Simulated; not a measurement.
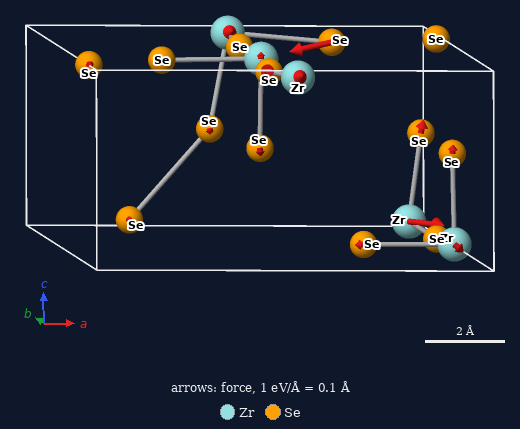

Starting geometry of a crystal of ZrSe3 (built on the ReO3-221 type type) with the computed forces as red arrows. The picture is a ball-and-stick view of the cell of the calculation (origin shifted), seen slightly off an axis.

Case: shaken.

Computed with DFT, PBEsol, plane waves, PAW.

Input file:
```yaml
crystal:
  lattice:
    - [10.2901241539, -0.1092743875, -0.1060515815]
    - [-0.1092743875, 10.2842850329, 0.0756321644]
    - [-0.0530257907, 0.0378160822, 5.1457505373]
  atoms:
    - { symbol: Zr, position: [0.0169821765, 0.0227436632, -0.0070877748] }
    - { symbol: Se, position: [-0.0183827823, 0.2350148112, -0.026636161] }
    - { symbol: Se, position: [0.2741015423, -0.0064678149, -0.0466470092] }
    - { symbol: Se, position: [-0.032910734, -0.0010305052, 0.5176442593] }
    - { symbol: Zr, position: [0.0068583947, 0.489011358, -0.0179412722] }
    - { symbol: Se, position: [-0.0030494679, 0.7396311093, -0.0162073348] }
    - { symbol: Se, position: [0.2652828268, 0.499056487, 0.0532019512] }
    - { symbol: Se, position: [0.0095043419, 0.5239835253, 0.5275257274] }
    - { symbol: Zr, position: [0.4694448984, 0.0052345593, 0.0557444266] }
    - { symbol: Se, position: [0.5212854324, 0.1968246961, 0.0156832525] }
    - { symbol: Se, position: [0.7665396145, 0.0115026386, 0.0591305499] }
    - { symbol: Se, position: [0.4974550015, -0.0092543637, 0.50178062] }
    - { symbol: Zr, position: [0.4956379036, 0.5074723729, 0.0531468722] }
    - { symbol: Se, position: [0.4942961682, 0.7515580017, 0.0252975839] }
    - { symbol: Se, position: [0.7578289986, 0.49618471, -0.027040307] }
    - { symbol: Se, position: [0.489640945, 0.4995762482, 0.5098628528] }
kpoints:
  mp_grid: { grid: [2, 2, 4] }
hamiltonian:
  xc: pbesol
scf:
  occupations: { method: fermi_dirac, width: 0.05 }
relax:
  f_tol: 0.01
  cell: {}
  max_steps: 120
```

**What follows when this structure is relaxed?**

It isn't relaxed: the largest force vector, on Se10, is 13.77 eV/Å. The final displacements have little in common with the starting forces (cosine between the two patterns 0.13). The energy falls by 12.596 eV per cell of the calculation in 54 accepted moves (61 points after the start). The largest force component goes from 13 to 0.0038 eV/Å. The pressure goes from 7.38 to −0.01 GPa. The line search rejected the trial steps at points 8, 24, 49, 53, 55, 57 of the run, counted from 0. At 1 point the geometry stayed and the basis and grid were re-selected for the new cell (energy shift of 6.6 meV per cell of the calculation at most each time). The largest move relative to the cell is that of Se8, 3.02 Å along [−1 1 −2]. Largest moves by element: Se 3.02 Å, Zr 1.18 Å. Cell: a 10.291 → 9.189 Å (−10.7 %), b 10.285 → 8.746 Å (−15.0 %), c 5.146 → 4.990 Å (−3.0 %), α 89.2° → 87.0°, β 91.2° → 77.7°, γ 91.2° → 91.1°. Volume −28.2 %. Some distances before and after: Se6–Zr9 7.343 → 3.448 Å, Se12–Se15 6.235 → 3.219 Å, Se3–Zr13 5.738 → 2.742 Å, Se2–Se7 6.178 → 3.309 Å. New near contacts form: Se10–Se11 (3.20 → 2.39 Å), Se3–Zr13 (5.74 → 2.74 Å), Se4–Zr5 (5.75 → 3.05 Å), Se6–Se14 (5.12 → 2.61 Å). Near contacts open: Zr5–Se8 (2.36 → 4.05 Å). Among the angles between lasting bonds that change: Zr1–Se6–Zr5 173.7° → 96.2°, Se6–Zr1–Se11 84.9° → 160.8°, Se7–Zr13–Se10 93.9° → 160.6°. The space group stays P1 (No. 1). The run took 110 s on 1 × NVIDIA H100 80GB HBM3 with 2 threads of AMD EPYC 7R13 Processor (Zen 3), on a shared host, peak memory 1.5 GiB.
